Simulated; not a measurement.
MoSe2 (space group R3m, No. 160): the input geometry of an electronic-structure calculation (not necessarily at equilibrium); the starting structure was generated, so it need not be a known form of this composition.

```cif
data_structure
_symmetry_space_group_name_H-M 'P 1'
_symmetry_Int_Tables_number 1
_cell_length_a 3.3083
_cell_length_b 3.3083
_cell_length_c 19.5994
_cell_angle_alpha 90.000
_cell_angle_beta 90.000
_cell_angle_gamma 120.000
_cell_volume 185.77
loop_
_atom_site_label
_atom_site_type_symbol
_atom_site_fract_x
_atom_site_fract_y
_atom_site_fract_z
_atom_site_occupancy
Mo1 Mo 0.00000 0.00000 0.00002 1
Se1 Se 0.33333 0.66667 0.24884 1
Se2 Se 0.66667 0.33333 0.08447 1
Mo2 Mo 0.66667 0.33333 0.33336 1
Se3 Se 0.00000 0.00000 0.58217 1
Se4 Se 0.33333 0.66667 0.41781 1
Mo3 Mo 0.33333 0.66667 0.66669 1
Se5 Se 0.66667 0.33333 0.91550 1
Se6 Se 0.00000 0.00000 0.75114 1
```

Describe the stacking along c, with columns A (0, 0), B (1/3, 2/3), C (2/3, 1/3) of the hexagonal mesh.

Mo(A) – Se(C) – Se(B) – Mo(C) – Se(B) – Se(A) – Mo(B) – Se(A) – Se(C) (nine layers in 19.60 Å).

Se layers alone: CBBAAC, a sequence in which some neighbouring layers lie directly above each other.

Mo: three trigonal-prismatic sites (per hexagonal cell). Three of the six gaps between Se layers are empty, 3.22 Å wide.

Polytype symbol 3R, the symbol of a layered MX2 polytype (number of slabs in the repeat and lattice).

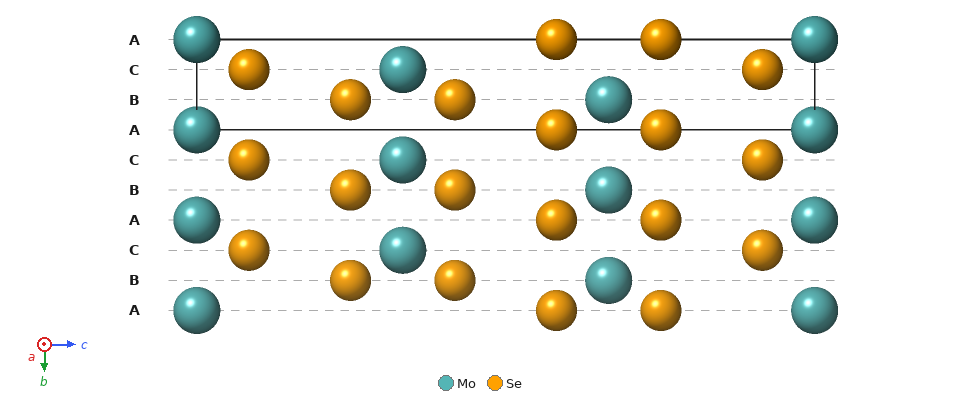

Projection along an edge of the hexagonal mesh, stacking direction c to the right. The dashed lines mark the three columns A (0, 0), B (1/3, 2/3) and C (2/3, 1/3). The sequence starts with the first layer at or above the cell's origin.

The HSE06 single point behind this (3 atoms in its input) took 33 s (wall time) on 4 threads of Arm Neoverse N1. Command: `dft run input.yaml --threads 4 --pin off --max-ram 3686MiB --backend cpu --events-out ev --progress --plain --runs-dir out`. The host was shared, and the program was a development build.
